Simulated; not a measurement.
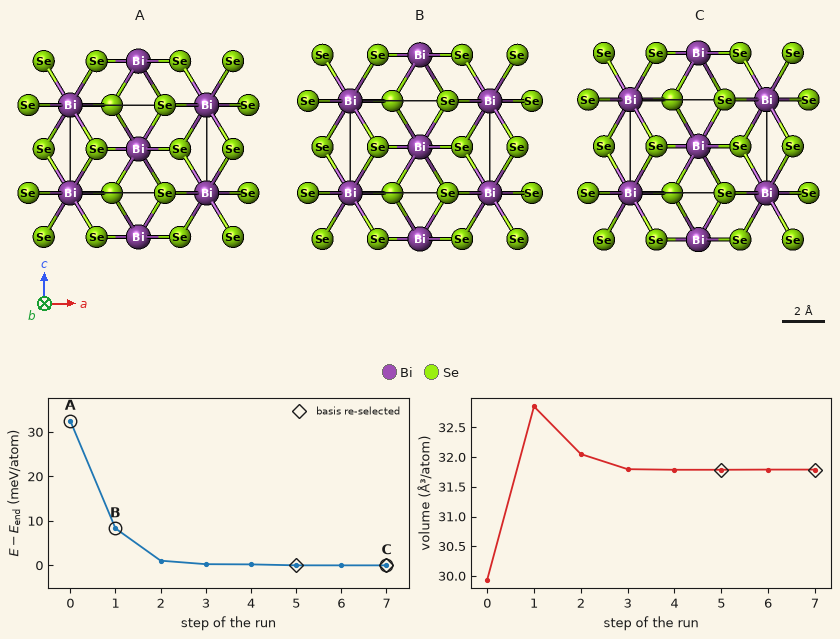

Frames of a relaxation of a crystal of BiSe₂ (built on the rutile_136 type), marked on the history of the run. The picture is a ball-and-stick view of the cell of the calculation, seen along the b axis.

Case: rutile type (P4_2/mnm, No. 136).

Computed with DFT r2SCAN, scalar-relativistic, plane waves, PAW.

The input:
```yaml
crystal:
  lattice:
    - [6.5332064082, 0.0, 0.0]
    - [0.0, 6.5332064082, 0.0]
    - [0.0, 0.0, 4.2080447892]
  atoms:
    - { symbol: Bi, position: [0.0, 0.0, 0.0] }
    - { symbol: Bi, position: [0.5, 0.5, 0.5] }
    - { symbol: Se, position: [0.306, 0.306, 0.0] }
    - { symbol: Se, position: [0.194, 0.806, 0.5] }
    - { symbol: Se, position: [0.694, 0.694, 0.0] }
    - { symbol: Se, position: [0.806, 0.194, 0.5] }
basis:
  ecutwfc: 500
kpoints:
  mp_grid: { grid: [6, 6, 10] }
hamiltonian:
  xc: r2scan
scf:
  occupations: { method: gaussian, width: 0.1 }
output:
  forces: true
  stress: true
  eigenvalues: true
relax:
  adjacent_minimum: "off"
  f_tol: 0.01
  max_steps: 80
  cell: { stress_tol: 0.05 }
```

Launched with:
```bash
dft run input.yaml --threads 1 --pin off --max-ram 2560MiB --backend cpu --events-out ev --progress --plain --runs-dir out
```

> Describe the path.

The energy falls by 32.5 meV per atom in 5 accepted moves (7 points after the start). Largest force component: 0.29 eV/Å at the start, 0.00012 eV/Å at the end. The pressure goes from 3.96 to 0.00 GPa. At 2 points the geometry stayed and the basis and grid were re-selected for the new cell (energy shift of 0.2 meV per atom at most each time). The largest moves relative to the cell, 0.016 Å, are those of Se3, Se4, Se5 and Se6. Se5 goes along [−1 −1 0]. Bi stays in place. The volume changes by +6.2 %, with a = b unchanged at 6.533 Å, c 4.208 → 4.469 Å (+6.2 %). Near-neighbour distances that change, for instance: Bi1–Se4 2.764 → 2.854 Å, Bi1–Se3 2.827 → 2.843 Å. Among the angles between lasting bonds that change: Se4–Bi1–Se4 99.1° → 103.0°, Bi2–Se3–Bi2 99.1° → 103.0°, Se4–Bi1–Se6 80.9° → 77.0°. The space group stays P4_2/mnm (No. 136). Energy changes below include the shifts from bases selected anew. From step 0 to 1: Se atoms move most (0.04 Å), volume +9.7 %, energy −24.2 meV per atom. From step 1 to 7: Se atoms move most (0.05 Å), volume −3.2 %, energy −8.3 meV per atom.

Cost: the r2SCAN cell relaxation behind this (6 atoms in its input) took 11 min on one thread of Intel Xeon Platinum 8259CL (Skylake/Cascade Lake), with a peak memory of 1.2 GiB. The host was shared, and the program was a development build.
